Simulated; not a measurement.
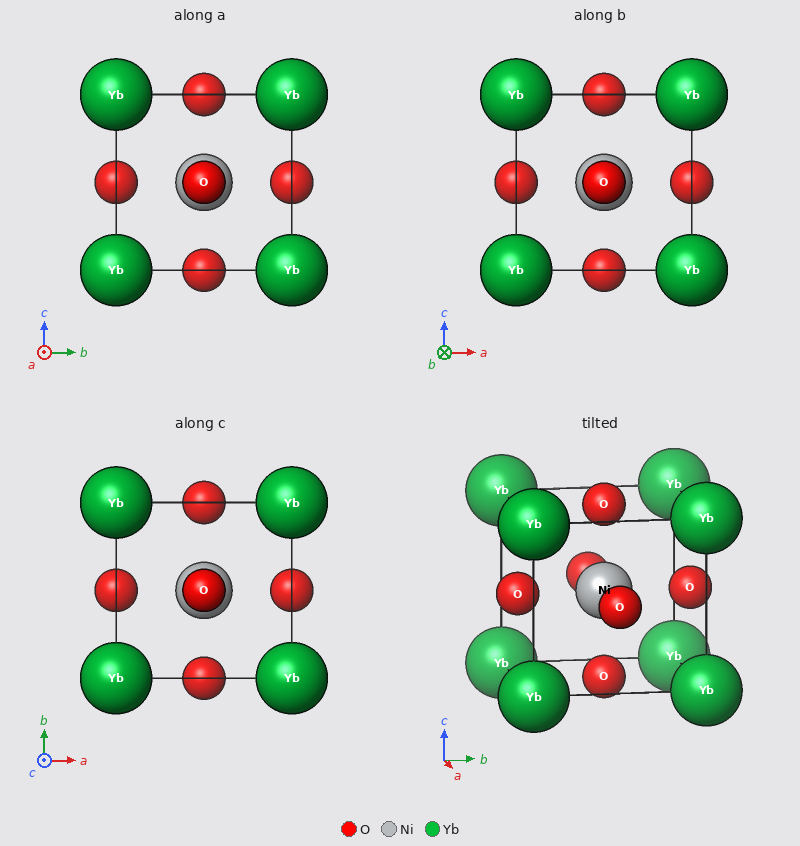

The crystal in a spheres-only representation, seen along the a axis, along the b axis, along the c axis and slightly off an axis. The outline marks the conventional unit cell.

Lattice parameters: a = 3.7442 Å, b = 3.7442 Å, c = 3.7442 Å, α = 90.000°, β = 90.000°, γ = 90.000°.

Question: Express the structure as a CIF with its space group and independent sites.

Answer:
```cif
data_structure
_symmetry_space_group_name_H-M 'P m -3 m'
_symmetry_Int_Tables_number 221
_cell_length_a 3.7442
_cell_length_b 3.7442
_cell_length_c 3.7442
_cell_angle_alpha 90.000
_cell_angle_beta 90.000
_cell_angle_gamma 90.000
_cell_volume 52.49
loop_
_atom_site_label
_atom_site_type_symbol
_atom_site_symmetry_multiplicity
_atom_site_Wyckoff_symbol
_atom_site_fract_x
_atom_site_fract_y
_atom_site_fract_z
_atom_site_occupancy
O1 O 3 c 0.5000 0.5000 0.0000 1
Ni1 Ni 1 b 0.5000 0.5000 0.5000 1
Yb1 Yb 1 a 0.0000 0.0000 0.0000 1
```

Note that this is a generated cell, made by putting these elements into a known structure type (the compound may or may not exist in this form), and that it hasn't been relaxed. It went into a calculation with the program.

At this level of theory the cell isn't at rest (stretched, at -7 GPa), so its distances can differ from those at equilibrium, the more so the softer the solid.

Time and hardware: the run behind this (5 atoms in its input) took 4.3 min (wall time) on 2 threads (processor not recorded). The program was a development build.
